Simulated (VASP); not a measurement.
## CdS: single-point calculation

- system: CdS (2 atoms in the cell)
- method: DFT, plane waves, PAW, settings varied from a PBE run (VASP 6.6.1)

The structure was built on a prototype by a generator. The run did not end well. The geometry comes from this level: r2SCAN (a point of a series of strains).

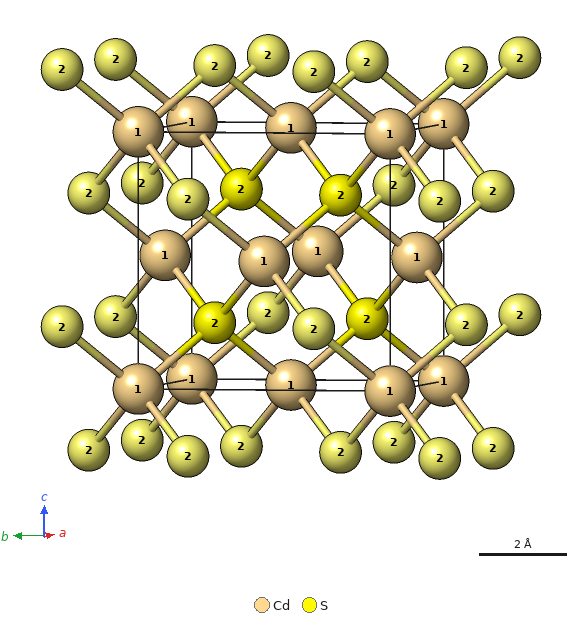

**Figure 1.** The structure as given in the input (ball-and-stick view of the cell 4 times as large as that of the calculation, set on its symmetry axes, seen at an oblique angle; neighbours outside the cell are drawn fainter; atoms are numbered from 1 in the order of the input). An atom can appear more than once, as a periodic image.

Outcome:

| quantity | value |
| --- | --- |
| outcome | ended with an error |
| space group (tolerance 0.01 Å) | F-43m (216) |
| hardware | 1 CPU thread, shared host |
| wall time | 4.8 s |
| peak memory | 0.15 GiB |

Settings noted for this run: ISYM = 3; EDIFF = 1e-09. The run ended with an error.

INCAR:
```
ENCUT = 520.000000
SIGMA = 0.020000
GGA = PE
PREC = Accurate
IBRION = -1
ISIF = 2
ISMEAR = -1
NBANDS = 16
NELM = 120
NSW = 0
LASPH = .TRUE.
LCHARG = .FALSE.
LWAVE = .FALSE.
LREAL = .FALSE.
ISYM = 3
EDIFF = 1e-09
```

KPOINTS:
```
KPOINTS created by Atomic Simulation Environment
0
Gamma
8 8 8
0 0 0
```

POSCAR:
```
Cd S
 1.0000000000000000
     0.0000000000000000    2.9686069915000002    2.9686069915000002
     2.9686069915000002    0.0000000000000000    2.9686069915000002
     2.9686069915000002    2.9686069915000002    0.0000000000000000
 Cd  S
   1   1
Cartesian
  0.0000000000000000  0.0000000000000000  0.0000000000000000
  1.4843034957500001  1.4843034957500001  1.4843034957500001
```

Run as:
```bash
mpirun -np 1 vasp_std
```

OSZICAR:
```
N       E                     dE             d eps       ncg     rms          rms(c)
DAV:   1     0.108173770261E+03    0.10817E+03   -0.90838E+03   944   0.102E+03
DAV:   2    -0.228394125747E+01   -0.11046E+03   -0.10438E+03  1104   0.250E+02
DAV:   3    -0.667401435648E+01   -0.43901E+01   -0.43808E+01  1192   0.519E+01
DAV:   4    -0.670142873298E+01   -0.27414E-01   -0.27412E-01  1144   0.398E+00
DAV:   5    -0.670181084315E+01   -0.38211E-03   -0.38211E-03  1184   0.450E-01
```

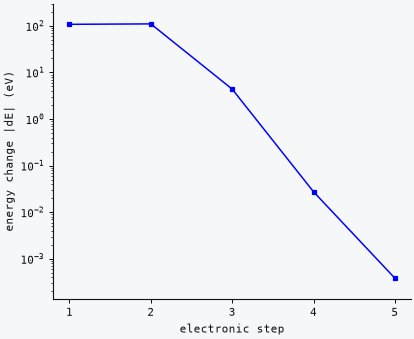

**Figure 2.** Convergence of the self-consistent field: energy change |dE| against the electronic step. It takes 5 electronic steps.

Hardware: one MPI rank of Intel Xeon Platinum 8488C. The machine was shared with other jobs.
